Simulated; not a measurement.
Run report: EuAg2, density-of-states calculation (part 2 of 2)

EuAg2 (P1, 6 atoms in the cell); DFT with PBEsol, PAW plane waves, spin-polarised; cutoff 420 eV, 3×5×3 k-mesh, Methfessel–Paxton smearing of 0.2304 eV, collinear spins. The structure is a deliberately distorted cell. It belongs to a series of runs on one base structure; here: another self-consistent electronic state.

Geometry of the input (Å; fractional positions):
```
-2.4060  3.7642  4.0574
4.7852  -0.0086  -0.0077
2.3925  3.7766  -4.0767
Ag 0.2292  0.1806  0.8820
Ag 0.6167  0.1827  0.2727
Ag 0.7666  0.8205  0.1136
Ag 0.3982  0.8343  0.7361
Eu 0.7887  0.5226  0.7160
Eu 0.1995  0.4419  0.2820
```

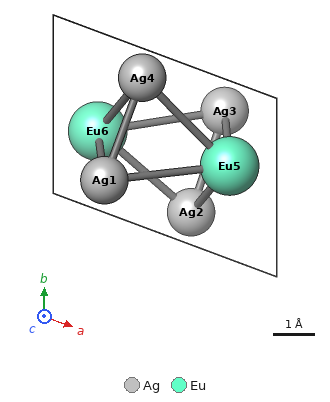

**Figure 1.** The input geometry (ball-and-stick view of the cell of the calculation, along the c axis; atoms are numbered from 1 in the order of the input).

**Log, continued**
```
SCF iter   1: F=—  HF=-47419.303341 eV  |F-HF|=—  |Δ(HF+E_count)|=         —  Δρ=4.30e-3 (↑4.30e-3 ↓2.65e-3)  dr2=4.26e-2  dr2_m=8.55e-3  M=-0.088 μB ∫|m|=13.952 μB  β_m=0.30  ethr=3.81e-5  ⟨swp⟩=2.0  Hψ=17103  notcnv=0
preconditioner: auto → Kerker (q_TF=auto, 2.601 Å⁻¹)  [metal: Δε(μ)=0.031 eV  Ē_g=9.632 eV  σ=0.230 eV  W_gap=0.11  n_scr=40 (ndim 8)  ℏωp=26.4 eV  f_vac=0.000  D(μ)=13.27/eV (n_scr^D=154)]
spin=Collinear: Kerker preconditioning applied to the charge; magnetization (m = ρ↑ − ρ↓) channel mixes plain (no charge-response kernel on spin).
SCF iter   2: F=—  HF=-47419.355529 eV  |F-HF|=—  |Δ(HF+E_count)|=   5.22e-2  S|Δr|=    0.00e0  Δρ=2.32e-2 (↑1.67e-2 ↓2.32e-2)  dr2=1.41e0  dr2_m=2.75e-1  M=0.468 μB ∫|m|=13.873 μB  β_m=0.30  ethr=3.81e-5  ⟨swp⟩=2.0  Hψ=4539  notcnv=0
SCF iter   3: F=—  HF=-47419.316752 eV  |F-HF|=—  |Δ(HF+E_count)|=   3.88e-2  S|Δr|=    0.00e0  Δρ=1.06e-2 (↑1.06e-2 ↓1.57e-3)  dr2=2.12e-1  dr2_m=3.46e-2  M=0.182 μB ∫|m|=14.031 μB  β_m=1.00  ethr=3.81e-5  ⟨swp⟩=2.0  Hψ=4527  notcnv=0
SCF iter   4: F=—  HF=-47419.317167 eV  |F-HF|=—  |Δ(HF+E_count)|=   4.15e-4  S|Δr|=    0.00e0  Δρ=6.03e-3 (↑6.03e-3 ↓4.95e-3)  dr2=1.55e-1  dr2_m=1.07e-2  M=0.167 μB ∫|m|=13.958 μB  β_m=0.30  ethr=3.81e-5  ⟨swp⟩=1.0  Hψ=4002  notcnv=0
SCF iter   5: F=—  HF=-47419.346232 eV  |F-HF|=—  |Δ(HF+E_count)|=   2.91e-2  S|Δr|=    0.00e0  Δρ=3.03e-2 (↑3.03e-2 ↓1.98e-2)  dr2=2.07e0  dr2_m=4.83e-1  M=-0.590 μB ∫|m|=13.824 μB  β_m=0.30  ethr=3.81e-5  ⟨swp⟩=1.8  Hψ=3040  notcnv=0
SCF iter   6: F=—  HF=-47419.336080 eV  |F-HF|=—  |Δ(HF+E_count)|=   1.02e-2  S|Δr|=    0.00e0  Δρ=1.93e-2 (↑1.66e-2 ↓1.93e-2)  dr2=1.28e0  dr2_m=1.93e-1  M=-0.483 μB ∫|m|=13.931 μB  β_m=0.30  ethr=3.81e-5  ⟨swp⟩=1.8  Hψ=3014  notcnv=0
SCF iter   7: F=—  HF=-47419.316227 eV  |F-HF|=—  |Δ(HF+E_count)|=   1.99e-2  S|Δr|=    0.00e0  Δρ=1.45e-2 (↑3.86e-3 ↓1.45e-2)  dr2=4.46e-1  dr2_m=6.72e-2  M=-0.291 μB ∫|m|=14.006 μB  β_m=1.00  ethr=3.81e-5  ⟨swp⟩=1.1  Hψ=3432  notcnv=0
SCF iter   8: F=—  HF=-47419.316276 eV  |F-HF|=—  |Δ(HF+E_count)|=   4.92e-5  S|Δr|=    0.00e0  Δρ=1.23e-2 (↑5.92e-3 ↓1.23e-2)  dr2=4.57e-1  dr2_m=3.86e-2  M=-0.301 μB ∫|m|=13.986 μB  β_m=0.30  ethr=3.81e-5  ⟨swp⟩=1.0  Hψ=2847  notcnv=0
SCF iter   9: F=—  HF=-47419.312628 eV  |F-HF|=—  |Δ(HF+E_count)|=   3.65e-3  S|Δr|=    0.00e0  Δρ=1.11e-2 (↑7.05e-3 ↓1.11e-2)  dr2=4.56e-1  dr2_m=3.06e-2  M=-0.302 μB ∫|m|=13.957 μB  β_m=0.30  ethr=3.81e-5  ⟨swp⟩=1.0  Hψ=2847  notcnv=0
SCF iter  10: F=—  HF=-47419.310264 eV  |F-HF|=—  |Δ(HF+E_count)|=   2.36e-3  S|Δr|=    0.00e0  Δρ=1.28e-2 (↑1.27e-2 ↓1.28e-2)  dr2=3.16e-1  dr2_m=1.59e-1  M=0.221 μB ∫|m|=13.932 μB  β_m=0.30  ethr=3.81e-5  ⟨swp⟩=1.1  Hψ=2859  notcnv=0
SCF iter  11: F=—  HF=-47419.319752 eV  |F-HF|=—  |Δ(HF+E_count)|=   9.49e-3  S|Δr|=    0.00e0  Δρ=1.38e-2 (↑1.38e-2 ↓9.66e-3)  dr2=3.70e-1  dr2_m=1.20e-1  M=0.248 μB ∫|m|=13.972 μB  β_m=0.30  ethr=3.81e-5  ⟨swp⟩=1.1  Hψ=3429  notcnv=0
SCF iter  12: F=—  HF=-47419.319784 eV  |F-HF|=—  |Δ(HF+E_count)|=   3.12e-5  S|Δr|=    0.00e0  Δρ=1.05e-2 (↑1.05e-2 ↓5.15e-3)  dr2=1.98e-1  dr2_m=5.37e-2  M=0.182 μB ∫|m|=13.983 μB  β_m=0.30  ethr=3.81e-5  ⟨swp⟩=1.0  Hψ=2848  notcnv=0
SCF iter  13: F=—  HF=-47419.317847 eV  |F-HF|=—  |Δ(HF+E_count)|=   1.94e-3  S|Δr|=    0.00e0  Δρ=4.26e-3 (↑4.26e-3 ↓1.99e-3)  dr2=9.89e-3  dr2_m=1.30e-2  M=0.036 μB ∫|m|=13.981 μB  β_m=1.00  ethr=3.81e-5  ⟨swp⟩=1.0  Hψ=2848  notcnv=0
SCF iter  14: F=—  HF=-47419.322646 eV  |F-HF|=—  |Δ(HF+E_count)|=   4.80e-3  S|Δr|=    0.00e0  Δρ=5.27e-3 (↑4.87e-3 ↓5.27e-3)  dr2=7.92e-2  dr2_m=1.96e-2  M=-0.124 μB ∫|m|=13.971 μB  β_m=0.30  ethr=8.99e-6  ⟨swp⟩=2.0  Hψ=3141  notcnv=0
SCF iter  15: F=—  HF=-47419.323126 eV  |F-HF|=—  |Δ(HF+E_count)|=   4.80e-4  S|Δr|=    0.00e0  Δρ=5.16e-3 (↑4.17e-3 ↓5.16e-3)  dr2=8.22e-2  dr2_m=1.40e-2  M=-0.128 μB ∫|m|=13.972 μB  β_m=0.30  ethr=8.99e-6  ⟨swp⟩=1.0  Hψ=2848  notcnv=0
SCF iter  16: F=—  HF=-47419.322066 eV  |F-HF|=—  |Δ(HF+E_count)|=   1.06e-3  S|Δr|=    0.00e0  Δρ=1.84e-3 (↑1.84e-3 ↓1.29e-3)  dr2=1.72e-3  dr2_m=3.06e-3  M=0.011 μB ∫|m|=13.972 μB  β_m=0.30  ethr=8.99e-6  ⟨swp⟩=1.0  Hψ=2848  notcnv=0
Mixer restart at iter 16: flushing history
spin-set hold released at iteration 16 (site moments' squared step at or under half its running peak, from the soft ceiling on): the magnetisation degrees of freedom join the quasi-Newton model from the next iteration; the mixer history was flushed
SCF iter  17: F=—  HF=-47419.324861 eV  |F-HF|=—  |Δ(HF+E_count)|=   2.79e-3  S|Δr|=    0.00e0  Δρ=8.47e-3 (↑8.05e-3 ↓8.47e-3)  dr2=2.60e-1  dr2_m=4.22e-2  M=-0.223 μB ∫|m|=13.966 μB  β_m=0.08  ethr=1.56e-6  ⟨swp⟩=2.0  Hψ=3712  notcnv=0  recentre
SCF iter  18: F=—  HF=-47419.322432 eV  |F-HF|=—  |Δ(HF+E_count)|=   2.43e-3  S|Δr|=    0.00e0  Δρ=3.91e-3 (↑3.91e-3 ↓2.96e-3)  dr2=2.93e-2  dr2_m=1.06e-2  M=0.066 μB ∫|m|=13.972 μB  β_m=0.01  ethr=1.56e-6  ⟨swp⟩=2.0  Hψ=3840  notcnv=0
SCF iter  19: F=—  HF=-47419.322193 eV  |F-HF|=—  |Δ(HF+E_count)|=   2.39e-4  S|Δr|=    0.00e0  Δρ=1.14e-3 (↑7.66e-4 ↓1.14e-3)  dr2=3.50e-4  dr2_m=1.19e-3  M=-0.015 μB ∫|m|=13.973 μB  β_m=0.01  ethr=1.56e-6  ⟨swp⟩=1.0  Hψ=3426  notcnv=0  defer=2
SCF iter  20: F=—  HF=-47419.322292 eV  |F-HF|=—  |Δ(HF+E_count)|=   9.91e-5  S|Δr|=    0.00e0  Δρ=1.06e-3 (↑6.11e-4 ↓1.06e-3)  dr2=4.45e-4  dr2_m=9.20e-4  M=-0.016 μB ∫|m|=13.973 μB  β_m=0.01  ethr=3.18e-7  ⟨swp⟩=1.0  Hψ=2851  notcnv=0  defer=2
SCF iter  21: F=—  HF=-47419.322474 eV  |F-HF|=—  |Δ(HF+E_count)|=   1.82e-4  S|Δr|=    0.00e0  Δρ=8.31e-4 (↑4.59e-4 ↓8.31e-4)  dr2=2.85e-4  dr2_m=5.49e-4  M=-0.014 μB ∫|m|=13.973 μB  β_m=0.06  ethr=3.18e-7  ⟨swp⟩=1.0  Hψ=2849  notcnv=0  defer=2
SCF iter  22: F=—  HF=-47419.322747 eV  |F-HF|=—  |Δ(HF+E_count)|=   2.73e-4  S|Δr|=    0.00e0  Δρ=1.22e-4 (↑7.61e-5 ↓1.22e-4)  dr2=4.40e-6  dr2_m=1.27e-5  M=-0.006 μB ∫|m|=13.973 μB  β_m=0.53  ethr=2.59e-7  ⟨swp⟩=2.0  Hψ=3230  notcnv=0  defer=2
SCF iter  23: F=—  HF=-47419.322738 eV  |F-HF|=—  |Δ(HF+E_count)|=   8.26e-6  S|Δr|=    0.00e0  Δρ=2.35e-4 (↑2.65e-5 ↓2.35e-4)  dr2=6.91e-5  dr2_m=2.19e-5  M=-0.008 μB ∫|m|=13.976 μB  β_m=0.53  ethr=4.00e-9  ⟨swp⟩=2.0  Hψ=4856  notcnv=0  defer=2
SCF iter  24: F=—  HF=-47419.322738 eV  |F-HF|=—  |Δ(HF+E_count)|=   7.68e-7  S|Δr|=    0.00e0  Δρ=1.96e-4 (↑1.96e-4 ↓1.64e-4)  dr2=1.03e-4  dr2_m=2.32e-5  M=-0.010 μB ∫|m|=13.973 μB  β_m=0.77  ethr=4.00e-9  ⟨swp⟩=2.0  Hψ=4462  notcnv=0  defer=2
SCF iter  25: F=—  HF=-47419.322739 eV  |F-HF|=—  |Δ(HF+E_count)|=   1.33e-6  S|Δr|=    0.00e0  Δρ=2.53e-4 (↑1.92e-4 ↓2.53e-4)  dr2=1.75e-4  dr2_m=3.39e-5  M=-0.011 μB ∫|m|=13.974 μB  β_m=0.73  ethr=4.00e-9  ⟨swp⟩=1.8  Hψ=3273  notcnv=0  defer=2
SCF iter  26: F=—  HF=-47419.322738 eV  |F-HF|=—  |Δ(HF+E_count)|=   9.49e-7  S|Δr|=    0.00e0  Δρ=1.67e-4 (↑1.64e-4 ↓1.67e-4)  dr2=9.71e-5  dr2_m=1.82e-5  M=-0.010 μB ∫|m|=13.973 μB  β_m=0.55  ethr=4.00e-9  ⟨swp⟩=1.1  Hψ=2853  notcnv=0  defer=2
SCF iter  27: F=—  HF=-47419.322738 eV  |F-HF|=—  |Δ(HF+E_count)|=   9.45e-8  S|Δr|=    0.00e0  Δρ=1.57e-4 (↑1.57e-4 ↓1.57e-4)  dr2=8.71e-5  dr2_m=1.65e-5  M=-0.002 μB ∫|m|=13.973 μB  β_m=0.38  ethr=4.00e-9  ⟨swp⟩=1.3  Hψ=2874  notcnv=0  defer=2
SCF iter  28: F=—  HF=-47419.322737 eV  |F-HF|=—  |Δ(HF+E_count)|=   5.78e-7  S|Δr|=    0.00e0  Δρ=7.83e-5 (↑7.57e-5 ↓7.83e-5)  dr2=2.09e-5  dr2_m=3.98e-6  M=-0.004 μB ∫|m|=13.973 μB  β_m=0.69  ethr=4.00e-9  ⟨swp⟩=1.0  Hψ=2849  notcnv=0  defer=2
SCF iter  29: F=—  HF=-47419.322737 eV  |F-HF|=—  |Δ(HF+E_count)|=   1.59e-7  S|Δr|=    0.00e0  Δρ=2.80e-5 (↑2.36e-5 ↓2.80e-5)  dr2=2.36e-6  dr2_m=4.49e-7  M=-0.005 μB ∫|m|=13.973 μB  β_m=0.85  ethr=4.00e-9  ⟨swp⟩=1.0  Hψ=2849  notcnv=0  defer=2
iter 30 met the thresholds in force, and the SCF goes on: an eigenvalue changes by 0.79 meV, over its tolerance of 0.50 meV (output.eigenvalues, Limitations)
SCF iter  30: F=-47419.322737 eV  HF=-47419.322737 eV  |F-HF|=2.12e-8  |Δ(HF+E_count)|=   1.95e-8  S|Δr|=    0.00e0  Δρ=3.34e-6 (↑2.30e-6 ↓3.34e-6)  dr2=1.82e-8  dr2_m=5.57e-9  M=-0.005 μB ∫|m|=13.973 μB  β_m=0.66  ethr=9.09e-11  ⟨swp⟩=12.9  Hψ=25529  notcnv=0
SCF iter  31: F=-47419.322737 eV  HF=-47419.322737 eV  |F-HF|=1.15e-7  |Δ(HF+E_count)|=  6.55e-10  S|Δr|=    0.00e0  Δρ=6.10e-6 (↑6.10e-6 ↓5.04e-6)  dr2=1.11e-7  dr2_m=2.08e-8  M=-0.006 μB ∫|m|=13.973 μB  β_m=0.42  ethr=1.65e-11  ⟨swp⟩=1.1  Hψ=2853  notcnv=0  recentre
SCF iter  32: F=-47419.322737 eV  HF=-47419.322737 eV  |F-HF|=1.26e-8  |Δ(HF+E_count)|=  5.89e-10  S|Δr|=    0.00e0  Δρ=2.35e-6 (↑1.50e-6 ↓2.35e-6)  dr2=1.17e-8  dr2_m=2.63e-9  M=-0.005 μB ∫|m|=13.973 μB  ethr=1.65e-11  ⟨swp⟩=6.6  Hψ=15697  notcnv=0
SCF 1 converged in 32 iterations: F = -47419.322737 eV  dr2 = 1.17e-8
  greatest PAW one-centre occupation: 1.001 electrons in one spin orbital (limit 2), on the Ag atom at site 2 (counted from 0), in its partial waves of l = 0
this state was not tested for a lower state beside it, because cold or Methfessel-Paxton smearing, or corrected tetrahedra, fill the levels in a way that the test cannot read (fill_not_monotonic; see scf.lower_state_search)
SCF converged after 32 iterations
an eigenvalue changed by more than its tolerance at an iteration that met the thresholds in force, so the SCF went on 1 time: the last check found none over its tolerance
Magnetization: -0.0054 μB (54.9973 up, 55.0027 down)
Absolute magnetization: 13.9804 μB (∫|ρ↑−ρ↓|, with the PAW one-centre terms)
Spin contamination: 6.7811 ħ² per cell (⟨S²⟩ above its minimum at these occupations)
Per-site moments (μB) at R_I (Å): [(-0.0015075415985467547, 1.1115351327359655), (-0.0002851257742950721, 1.0843107282419493), (0.0013141678499335179, 1.0843107282419493), (0.001148147627502014, 1.1115351327359655), (6.761967390266253, 1.304663262463594), (-6.772806374587705, 1.3184829636410182)]
Free energy (F): -47419.322737 eV
Harris-Foulkes:  -47419.322737 eV  (|F-HF|=1.26e-8)
Internal energy: -47419.423857 eV  (E = F + TS)
E sigma→0 (E₀):  -47419.348017 eV
Entropy (-TS):   0.101120 eV (16.853 meV/atom)
Fermi energy:    13.139713 eV
Step filling:    the computed levels leave a gap of 0.0272 eV = 0.1 smearing widths at the electron count; against every level under it full and every level over it empty, smearing changes F+E_penalty+E_count by +68.665 meV and its σ→0 estimate by +43.385 meV
--- Per-component energies (eV) ---
  E_band       = -1215.093707
  E_kinetic    = 2814.177099
  E_local      = -14979.165109  (includes V_loc(G=0)·N_el)
  E_nonlocal   = 1274.958201
  E_hartree    = 6553.576718
  E_xc         = -1087.158658
  E_vxc        = -1342.771829  (∫ρ·V_xc dr)
  E_paw        = -27909.657198  (= ΣΔE_a)
  E_vpaw       = -2089.448121  (= ΣTr[D̂ρ^β])
  E_aug_tail   = 0.001162  (compensation charges beyond the density's cutoff)
  E_ewald      = -14088.620691
  E_core_change = 2.464618  (= ΣΔE_core)
  E_smearing   = 0.101120  (= −TS)
  E_closure    = -0.000000  (closes the sum)
  Σ components = -47419.322737   (vs F -47419.322737, Δ=0.00e0)
--- Forces (eV/Å), atoms counted from 1 ---
  atom   1  Ag    -0.24101690    -0.15518383    -0.38631075
  atom   2  Ag    -0.56493514     0.10717375    -0.55210286
  atom   3  Ag     0.37707826     0.27556905     0.42265934
  atom   4  Ag     0.00363521    -0.40715310     0.33755979
  atom   5  Eu     0.19759159    -0.08452391     0.24173195
  atom   6  Eu     0.22764507     0.26411510    -0.06353230
  max |Σ_I F_I| component: 5.16e-6 eV/Å
--- Stress (GPa, compression-positive) ---
       -0.832175      -0.026035       0.617431
       -0.026035      -2.521662      -0.040756
        0.617431      -0.040756      -3.020429
  P = ⅓ Tr σ = -2.1248 GPa (-21.248 kbar)
--- Band table (eV; the first three rows and the last of 46) ---
  k-point 0 ↑: bands = ["-78.9244", "-78.9057", "-78.8980", "-78.8895", "-42.4929", "-42.4685", "-42.4385", "-42.4199", "-42.4115", "-42.4062", "-42.3937", "-42.3632", "-42.3557", "-42.3421", "-42.3366", "-42.3312", "-28.1318", "-25.1002", "-6.9314", "-6.8969", "-6.8671", "-4.6742", "-4.6504", "-4.6051", "7.0542", "7.6923", "7.7315", "7.8430", "7.9813", "8.0412", "8.1014", "8.2013", "8.2383", "8.4123", "8.4548", "8.4708", "8.6063", "8.6841", "8.8449", "8.9538", "9.0593", "9.2581", "9.4028", "9.4970", "9.6889", "11.0230", "12.4329", "12.8389", "12.8833", "12.9192", "12.9270", "12.9426", "12.9593", "12.9955", "13.4351", "13.5725", "14.0039", "14.1155", "14.3852", "14.7237", "16.7478", "17.0209", "17.0858", "17.3548", "17.4862", "17.5066", "17.5338", "17.5687", "17.6252", "17.8673", "17.9797", "18.5086", "18.8778", "19.4313", "20.1241"]
  k-point 1 ↑: bands = ["-78.9243", "-78.9057", "-78.8984", "-78.8893", "-42.4930", "-42.4684", "-42.4380", "-42.4200", "-42.4148", "-42.4071", "-42.3818", "-42.3716", "-42.3595", "-42.3395", "-42.3333", "-42.3330", "-28.1317", "-25.1002", "-6.9282", "-6.8992", "-6.8667", "-4.6892", "-4.6527", "-4.6041", "7.5641", "7.6747", "7.7642", "7.9221", "7.9561", "8.0802", "8.1148", "8.1322", "8.1859", "8.2944", "8.4534", "8.4925", "8.6204", "8.8682", "8.9053", "8.9801", "9.1406", "9.1471", "9.4738", "9.4992", "9.5592", "9.6024", "12.6876", "12.8242", "12.8716", "12.8832", "12.9244", "12.9378", "12.9486", "12.9648", "13.5353", "13.9029", "13.9771", "14.8726", "14.9037", "15.0565", "15.9292", "16.2016", "17.0466", "17.3311", "17.4848", "17.4932", "17.5343", "17.5710", "17.6133", "17.6818", "17.9747", "18.6467", "19.0448", "19.7891", "19.8763"]
  k-point 2 ↑: bands = ["-78.9236", "-78.9047", "-78.8986", "-78.8907", "-42.4881", "-42.4634", "-42.4403", "-42.4223", "-42.4122", "-42.4039", "-42.3932", "-42.3643", "-42.3554", "-42.3461", "-42.3410", "-42.3300", "-28.1316", "-25.1000", "-6.9303", "-6.8966", "-6.8777", "-4.6729", "-4.6495", "-4.6206", "7.2950", "7.6538", "7.7187", "7.7558", "7.8885", "7.9599", "8.0715", "8.2219", "8.2679", "8.3188", "8.4040", "8.4920", "8.7000", "8.9019", "8.9386", "9.0541", "9.1164", "9.1637", "9.5093", "9.6508", "9.6749", "11.2021", "11.8916", "12.8036", "12.8977", "12.9191", "12.9221", "12.9421", "12.9529", "12.9615", "13.2067", "13.6739", "13.8799", "14.1022", "14.3323", "14.7401", "16.2814", "16.8555", "17.3280", "17.4361", "17.4865", "17.5063", "17.5170", "17.5729", "17.6150", "18.0069", "18.1036", "18.5672", "19.0719", "19.3698", "19.7944"]
  k-point 22 ↓: bands = ["-78.9245", "-78.9042", "-78.8977", "-78.8913", "-42.4888", "-42.4634", "-42.4393", "-42.4205", "-42.4179", "-42.4018", "-42.3900", "-42.3676", "-42.3544", "-42.3460", "-42.3393", "-42.3314", "-28.1462", "-25.0887", "-6.9458", "-6.9131", "-6.8894", "-4.6619", "-4.6383", "-4.6147", "7.4405", "7.6610", "7.7191", "7.7739", "7.8337", "7.9394", "8.0934", "8.1891", "8.2766", "8.3772", "8.4304", "8.4727", "8.7342", "8.8062", "8.9992", "9.0296", "9.1465", "9.1584", "9.4958", "9.5831", "9.7050", "10.9193", "12.3941", "12.6518", "12.8264", "12.9088", "12.9242", "12.9345", "12.9443", "12.9883", "13.0809", "13.1293", "14.0902", "14.2696", "14.5350", "14.7170", "16.2945", "17.0209", "17.2092", "17.4133", "17.4590", "17.4730", "17.5215", "17.5656", "17.5958", "17.7415", "17.9616", "18.8432", "19.0723", "19.2375", "19.7628"]
--- Löwdin populations: 6 sites ---
  site symbol       q [e]    m [muB]
     0     Ag     18.7257    -0.0012
     1     Ag     18.7332    -0.0008
     2     Ag     18.7207     0.0015
     3     Ag     18.7344     0.0008
     4     Eu     17.3587     7.0076
     5     Eu     17.3314    -7.0137
  spilling = 0.003600 (of n_electrons = 110.000000)
```

**Key numbers**

```tsv
quantity	value
outcome	converged
space group (tolerance 0.01 Å)	P1 (1)
electrons treated	110
free energy	−47419.3227 eV
Fermi energy	13.140 eV
net moment of the cell	−0.01 μB
integrated absolute moment	13.98 μB
pressure	−2.12 GPa
electronic character	metal
largest force (length of the vector)	0.797 eV/Å
hardware	1 thread of Arm Neoverse V2, 24 GiB of memory available, shared host
wall time	2.4 min
peak memory	0.65 GiB
```

Warnings of the run: no lower state was ruled out. This electronic state lies 3 meV per atom above the lowest one found.
